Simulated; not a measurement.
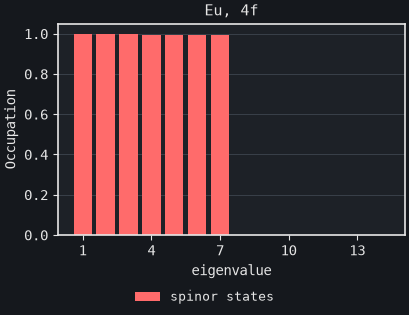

Eigenvalues of the local occupation matrix of the f shell (Löwdin-orthogonalised atomic projectors).

System: EuGa4, space group I4/mmm, 5 atoms in the cell, BaAl4 type.

```xyz
5
Lattice="-2.2204 2.2204 5.3892 2.2204 -2.2204 5.3892 2.2204 2.2204 -5.3892" Properties=species:S:1:pos:R:3 pbc="T T T"
Eu    0.0000    0.0000    0.0000
Ga    0.0000    2.2204    2.6946
Ga    2.2204    0.0000    2.6946
Ga    0.0000    0.0000    4.1305
Ga    0.0000    0.0000    6.6478
```

Method: DFT PBE+U, spin-orbit coupling, plane waves, PAW, Ueff = 6 eV on Eu f, 5×5×5 k mesh, 420 eV cutoff.

Question: What configuration do these occupations show?

Answer: Counting eigenvalues over 0.6 as filled, Eu has 7 filled f states (f⁷); the eigenvalues sum to 7.0.

The run is magnetic, with a net spin moment of 7.0 μB a cell, so time reversal doesn't pair the spinor levels. The k mesh is coarse for this system. Open shells can settle in several states, and this one need not be the lowest.

Time and hardware: the PBE+U single point with spin-orbit coupling behind this (5 atoms in its input) took 45 s (wall time) on 4 threads of Arm Neoverse V2, with a peak memory of 1.5 GiB. The host was shared, and the program was a development build.
